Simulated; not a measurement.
## Geometry relaxation, with input and output: Pt (part 2 of 2)

The same run, continued: Pt (I4₁/amd, 2 atoms in the cell); DFT, PBE, PAW with the program's default frozen-core files, scalar-relativistic, no spin polarisation; cutoff 420 eV, 16×16×16 k-mesh, Fermi–Dirac smearing of 0.05 eV. Its volume is 0.76 times that of the source entry. It belongs to a series of runs on one base structure; here: shape and atoms relaxed at 0.76 of the volume.

Geometry of the input (Å; fractional positions):
```
-2.2959  2.2959  1.2371
2.2959  -2.2959  1.2371
2.2959  2.2959  -1.2371
Pt -0.3750  -0.1250  -0.2500
Pt 0.3750  0.1250  0.2500
```

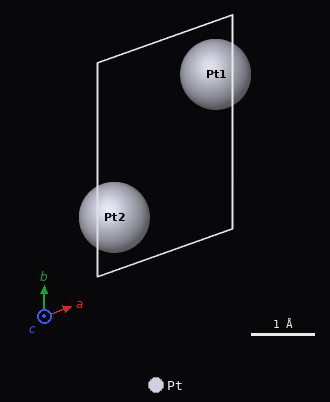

Figure 1. The geometry at step 2 of the log (ball-and-stick view of the reduced cell, along the c axis; atoms are numbered from 1 in the order of the input).

### What the program printed, continued
```
SCF iter   1: F=—  HF=-25043.179611 eV  |F-HF|=—  |Δ(HF+E_count)|=         —  Δρ=6.45e-5  dr2=2.25e-7  ethr=4.20e-9  ⟨swp⟩=3.0  Hψ=40971  notcnv=0
preconditioner: auto → none  [metal: Δε(μ)=0.014 eV  Ē_g=11.027 eV  σ=0.050 eV  W_gap=0.07  n_scr=8 (ndim 8)  ℏωp=32.5 eV  f_vac=0.000  D(μ)=1.58/eV (n_scr^D=16)]
iter 2 did not close the SCF: its close was put off for the readings that it lacked (scf_convergence_deferred on its scf_iter line)
SCF iter   2: F=-25043.179607 eV  HF=-25043.179607 eV  |F-HF|=1.13e-8  |Δ(HF+E_count)|=   3.52e-6  Δρ=3.15e-5  dr2=5.07e-8  ethr=6.25e-10  ⟨swp⟩=1.0  Hψ=7687  notcnv=0
iter 3 did not close the SCF: its close was put off for the readings that it lacked (scf_convergence_deferred on its scf_iter line)
SCF iter   3: F=-25043.179607 eV  HF=-25043.179607 eV  |F-HF|=1.86e-10  |Δ(HF+E_count)|=   1.27e-8  Δρ=1.65e-6  dr2=3.73e-10  ethr=1.41e-10  ⟨swp⟩=1.0  Hψ=7679  notcnv=0
iter 4 did not close the SCF: its close was put off for the readings that it lacked (scf_convergence_deferred on its scf_iter line)
SCF iter   4: F=-25043.179607 eV  HF=-25043.179607 eV  |F-HF|=7.28e-12  |Δ(HF+E_count)|=  4.00e-11  Δρ=4.71e-7  dr2=1.63e-11  ethr=1.04e-12  ⟨swp⟩=2.6  Hψ=13690  notcnv=0
iter 5 did not close the SCF: its close was put off for the readings that it lacked (scf_convergence_deferred on its scf_iter line)
SCF iter   5: F=-25043.179607 eV  HF=-25043.179607 eV  |F-HF|=3.64e-12  |Δ(HF+E_count)|=  1.46e-11  Δρ=9.02e-8  dr2=6.37e-13  ethr=1.00e-12  ⟨swp⟩=1.0  Hψ=7678  notcnv=0
SCF iter   6: F=-25043.179607 eV  HF=-25043.179607 eV  |F-HF|=7.28e-12  |Δ(HF+E_count)|=  3.64e-12  Δρ=9.88e-9  dr2=7.54e-15  ethr=1.00e-12  ⟨swp⟩=3.8  Hψ=28579  notcnv=0
SCF 3 converged in 6 iterations: F = -25043.179607 eV  dr2 = 7.54e-15
relax step   3: F+E_penalty+E_count = -25043.17960720 eV  Δ(F+E_penalty+E_count) = -2.775e-5 eV  max|allowed force component| = 2.776e-17 eV/Å  Δτ_max = 0.0000 Å  P = +116.836 GPa  Ω = 26.084 Å³  energy of the carried Pulay correction = +2.108e-7 eV  fix = [volume]  reactions: volume +116.836 GPa  (6 SCF iters, dr2 threshold 2.00e-7 eV, accepted)
Initial wavefunctions: pseudopotential atomic-orbital guess (no wavefunctions were taken with the density)
iter 1 solved again at ethr=1.66e-8 eV; its pass at ethr=3.10e-3 eV (dr2=5.96e-6 eV) is discarded
SCF iter   1: F=—  HF=-25043.179612 eV  |F-HF|=—  |Δ(HF+E_count)|=         —  Δρ=1.61e-6  dr2=1.04e-10  ethr=1.66e-8  ⟨swp⟩=4.5  Hψ=56639  notcnv=0
eigensolver tolerance schedule: the retry pair's looser diagonalisation over-reported the residual by 57060.12 of it (diagonalisation noise at 0.44 of the residual, at the tolerance the schedule requests for it); recorded, not acted on — ethr = c·dr2/N_el stays at c = 1.0e-1
SCF iter   2: F=—  HF=-25043.179607 eV  |F-HF|=—  |Δ(HF+E_count)|=   5.01e-6  Δρ=7.57e-7  dr2=2.17e-11  ethr=1.00e-12  ⟨swp⟩=2.9  Hψ=15811  notcnv=0
iter 3 did not close the SCF: its close was put off for the readings that it lacked (scf_convergence_deferred on its scf_iter line)
SCF iter   3: F=-25043.179607 eV  HF=-25043.179607 eV  |F-HF|=0.00e0  |Δ(HF+E_count)|=  3.64e-11  Δρ=1.74e-7  dr2=1.98e-12  ethr=1.00e-12  ⟨swp⟩=1.0  Hψ=7678  notcnv=0
iter 4 did not close the SCF: its close was put off for the readings that it lacked (scf_convergence_deferred on its scf_iter line)
SCF iter   4: F=-25043.179607 eV  HF=-25043.179607 eV  |F-HF|=1.09e-11  |Δ(HF+E_count)|=  7.28e-12  Δρ=4.58e-8  dr2=8.27e-14  ethr=1.00e-12  ⟨swp⟩=1.0  Hψ=7678  notcnv=0
iter 5 did not close the SCF: its close was put off for the readings that it lacked (scf_convergence_deferred on its scf_iter line)
SCF iter   5: F=-25043.179607 eV  HF=-25043.179607 eV  |F-HF|=1.82e-11  |Δ(HF+E_count)|=  3.64e-12  Δρ=1.14e-8  dr2=1.01e-14  ethr=1.00e-12  ⟨swp⟩=1.0  Hψ=7678  notcnv=0
iter 6 did not close the SCF: its close was put off for the readings that it lacked (scf_convergence_deferred on its scf_iter line)
SCF iter   6: F=-25043.179607 eV  HF=-25043.179607 eV  |F-HF|=1.09e-11  |Δ(HF+E_count)|=  7.28e-12  Δρ=1.91e-9  dr2=9.89e-16  ethr=1.00e-12  ⟨swp⟩=1.0  Hψ=7678  notcnv=0
SCF iter   7: F=-25043.179607 eV  HF=-25043.179607 eV  |F-HF|=0.00e0  |Δ(HF+E_count)|=  1.82e-11  Δρ=3.08e-10  dr2=2.21e-17  ethr=1.00e-12  ⟨swp⟩=2.0  Hψ=19858  notcnv=0
SCF 4 converged in 7 iterations: F = -25043.179607 eV  dr2 = 2.21e-17
relax step   4: F+E_penalty+E_count = -25043.17960668 eV  Δ(F+E_penalty+E_count) = +5.170e-7 eV  max|allowed force component| = 4.163e-17 eV/Å  Δτ_max = 0.0000 Å  P = +116.836 GPa  Ω = 26.084 Å³  fix = [volume]  reactions: volume +116.836 GPa  stress off target by 2.02e-4 GPa on what of the cell is left free  SCF on the basis re-selected at this cell (its energy is not comparable with the rows above)  (7 SCF iters)
basis re-selected at this cell: Δ(F+E_penalty+E_count) = +5.170e-7 eV, ΔP = +0.000 GPa vs the last step (what re-selecting the basis moved, of the pressure what is left beyond the Pulay correction that the steps carried, after the strain that the cell walked since its last selection, with what the two solves' SCF thresholds leave and, on support functions, any second-order correction that the steps lacked; it is no measure of the basis error at this ecutwfc). This SCF's stress stands 2.02e-4 GPa from its target on what of the cell is left free (relax.cell.stress_tol is 1.50e-1 GPa) and its largest allowed force component is 4.16e-17 eV/Å (relax.f_tol is 5.00e-3 eV/Å): within both
SCF converged after 7 iterations
Free energy (F): -25043.179607 eV
Harris-Foulkes:  -25043.179607 eV  (|F-HF|=0.00e0)
Internal energy: -25043.166696 eV  (E = F + TS)
E sigma→0 (E₀):  -25043.173151 eV
Entropy (-TS):   -0.012910 eV (-6.455 meV/atom)
Fermi energy:    28.251646 eV
--- Per-component energies (eV) ---
  E_band       = -114.984753
  E_kinetic    = 1300.425130
  E_local      = -2656.598831  (includes V_loc(G=0)·N_el)
  E_nonlocal   = 401.937178
  E_hartree    = 1019.462597
  E_xc         = -531.703427
  E_vxc        = -616.647105  (∫ρ·V_xc dr)
  E_paw        = -18911.610963  (= ΣΔE_a)
  E_vpaw       = -583.026707  (= ΣTr[D̂ρ^β])
  E_aug_tail   = 0.000390  (compensation charges beyond the density's cutoff)
  E_ewald      = -5665.078768
  E_smearing   = -0.012910  (= −TS)
  E_closure    = 0.000000  (closes the sum)
  Σ components = -25043.179607   (vs F -25043.179607, Δ=0.00e0)
--- Forces (eV/Å), atoms counted from 1 ---
  atom   1  Pt     0.00000000    -0.00000000     0.00000000
  atom   2  Pt     0.00000000    -0.00000000     0.00000000
  max |Σ_I F_I| component: 1.94e-16 eV/Å
--- Stress (GPa, compression-positive) ---
      116.836271      -0.000000       0.000000
       -0.000000     116.836271      -0.000000
        0.000000      -0.000000     116.835969
  P = ⅓ Tr σ = 116.8362 GPa (1168.362 kbar)
--- Band table (eV; the first three rows and the last of 349) ---
  k-point 0: bands = ["-70.9635", "-70.7733", "-25.7355", "-25.7355", "-24.7599", "-24.7443", "-24.7047", "-24.7047", "16.4345", "19.0940", "20.1602", "20.8454", "21.6232", "26.2272", "26.2272", "26.2899", "26.2899", "28.8930", "30.5490", "33.5244", "33.5244", "43.3372"]
  k-point 1: bands = ["-70.9617", "-70.7751", "-25.7273", "-25.7270", "-24.7813", "-24.7432", "-24.7162", "-24.6935", "16.5155", "19.1560", "20.2047", "20.8239", "21.5987", "26.2208", "26.2562", "26.3233", "26.3264", "28.8099", "30.1256", "33.1858", "34.0224", "43.5618"]
  k-point 2: bands = ["-70.9563", "-70.7805", "-25.7029", "-25.7019", "-24.8268", "-24.7501", "-24.7399", "-24.6781", "16.7553", "19.3376", "20.3382", "20.7656", "21.5332", "26.1842", "26.3325", "26.4201", "26.4220", "28.5698", "29.2958", "32.2996", "35.0872", "44.0254"]
  k-point 348: bands = ["-70.8674", "-70.8674", "-25.8955", "-25.8955", "-24.7563", "-24.7563", "-24.5902", "-24.5902", "19.5613", "19.5613", "21.6051", "21.6051", "25.3469", "25.3469", "26.3634", "26.3634", "26.7171", "26.7171", "26.7301", "26.7301", "34.8940", "34.8940"]
--- Relaxed structure (3 steps of the walk, 3 accepted, 1 SCFs on fresh bases) ---
  F+E_penalty+E_count = -25043.17960668 eV   max|allowed force component| = 4.163e-17 eV/Å   (the final SCF, on the basis selected at the relaxed cell)
  cell:  # Å, volume = 26.0839 Å³
    - [-2.29649346953026, 2.29649346953026, 1.2364664561684608]
    - [2.29649346953026, -2.29649346953026, 1.2364664561684608]
    - [2.29649346953026, 2.29649346953026, -1.2364664561684608]
  atoms:
    - { symbol: Pt, position: [-0.375, -0.12499999999999999, -0.25] }
    - { symbol: Pt, position: [0.375, 0.12499999999999999, 0.25] }
```

### File rho_z.tsv
```
# z_ang	rho[e/angstrom^3]
# format = dft-planar-average/11
# lattice	-2.296493470	2.296493470	1.236466456
# lattice	2.296493470	-2.296493470	1.236466456
# lattice	2.296493470	2.296493470	-1.236466456
# sites	2
# site	78	0.000000000	-1.148246735	-0.309116614
# site	78	-0.000000000	1.148246735	0.309116614
0.000000	7.420302e-1
0.144798	8.307327e-1
0.289595	1.066095e0
0.434393	1.380871e0
0.579190	1.695427e0
0.723988	1.928879e0
0.868786	2.015892e0
1.013583	1.928879e0
1.158381	1.695427e0
1.303178	1.380871e0
1.447976	1.066095e0
1.592774	8.307327e-1
1.737571	7.420302e-1
1.882369	8.307327e-1
2.027166	1.066095e0
2.171964	1.380871e0
2.316762	1.695427e0
2.461559	1.928879e0
2.606357	2.015892e0
2.751154	1.928879e0
2.895952	1.695427e0
3.040749	1.380871e0
3.185547	1.066095e0
3.330345	8.307327e-1
```

### File v_z.tsv
```
# z_ang	v_es[eV]	v_tot[eV]
# format = dft-planar-average/11
# xc	pbe
# density_cutoff_ev	1680
# datasets	Pt=:simpson_from_first_knot:soft
# lattice	-2.296493470	2.296493470	1.236466456
# lattice	2.296493470	-2.296493470	1.236466456
# lattice	2.296493470	2.296493470	-1.236466456
# sites	2
# site	78	0.000000000	-1.148246735	-0.309116614
# site	78	-0.000000000	1.148246735	0.309116614
0.000000	1.881524e1	5.172870e0
0.144798	1.780385e1	4.004622e0
0.289595	1.531686e1	1.079742e0
0.434393	1.246150e1	-2.358921e0
0.579190	1.001530e1	-5.342802e0
0.723988	8.395103e0	-7.320849e0
0.868786	7.832767e0	-8.005636e0
1.013583	8.395103e0	-7.320849e0
1.158381	1.001530e1	-5.342802e0
1.303178	1.246150e1	-2.358921e0
1.447976	1.531686e1	1.079742e0
1.592774	1.780385e1	4.004622e0
1.737571	1.881524e1	5.172870e0
1.882369	1.780385e1	4.004622e0
2.027166	1.531686e1	1.079742e0
2.171964	1.246150e1	-2.358921e0
2.316762	1.001530e1	-5.342802e0
2.461559	8.395103e0	-7.320849e0
2.606357	7.832767e0	-8.005636e0
2.751154	8.395103e0	-7.320849e0
2.895952	1.001530e1	-5.342802e0
3.040749	1.246150e1	-2.358921e0
3.185547	1.531686e1	1.079742e0
3.330345	1.780385e1	4.004622e0
```

### Trajectory as extended XYZ (Å, eV, eV/Å), 4 frames, from step=1 to step=4
```
2
Lattice="-2.2959 2.2959 1.2371 2.2959 -2.2959 1.2371 2.2959 2.2959 -1.2371" Properties=species:S:1:pos:R:3:forces:R:3 step=1 energy=-25043.17957 pressure_GPa=116.84
Pt    0.0000   -1.1480   -0.3093    0.0000   0.0000   0.0000
Pt    0.0000    1.1480    0.3093    0.0000   0.0000   0.0000
2
Lattice="-2.2970 2.2970 1.2359 2.2970 -2.2970 1.2359 2.2970 2.2970 -1.2359" Properties=species:S:1:pos:R:3:forces:R:3 step=2 energy=-25043.17958 pressure_GPa=116.84
Pt    0.0000   -1.1485   -0.3090    0.0000   0.0000   0.0000
Pt    0.0000    1.1485    0.3090    0.0000   0.0000   0.0000
2
Lattice="-2.2965 2.2965 1.2365 2.2965 -2.2965 1.2365 2.2965 2.2965 -1.2365" Properties=species:S:1:pos:R:3:forces:R:3 step=3 energy=-25043.17961 pressure_GPa=116.84
Pt    0.0000   -1.1482   -0.3091    0.0000   0.0000   0.0000
Pt    0.0000    1.1482    0.3091    0.0000   0.0000   0.0000
2
Lattice="-2.2965 2.2965 1.2365 2.2965 -2.2965 1.2365 2.2965 2.2965 -1.2365" Properties=species:S:1:pos:R:3:forces:R:3 step=4 energy=-25043.17961 pressure_GPa=116.84
Pt    0.0000   -1.1482   -0.3091    0.0000   0.0000   0.0000
Pt    0.0000    1.1482    0.3091    0.0000   0.0000   0.0000
```

### Key numbers

```tsv
quantity	value
outcome	converged
space group (tolerance 0.01 Å)	I4₁/amd (141)
electrons treated	36
free energy	−25043.1796 eV
Fermi energy	28.252 eV
pressure	116.84 GPa
final volume	26.08 Å³
largest force (length of the vector) at the end	under 0.001 eV/Å
final cell	a = 3.475 Å, b = 3.475 Å, c = 3.475 Å, α = 97.27°, β = 97.27°, γ = 138.31°
hardware	1 thread of Intel Xeon (Granite Rapids), 32 GiB of memory available, shared host
wall time	20 s
peak memory	0.52 GiB
```

Spin–orbit coupling is left out, which matters for Pt. The cell is under a pressure of 117 GPa at this level, so it is not at its volume of zero pressure.
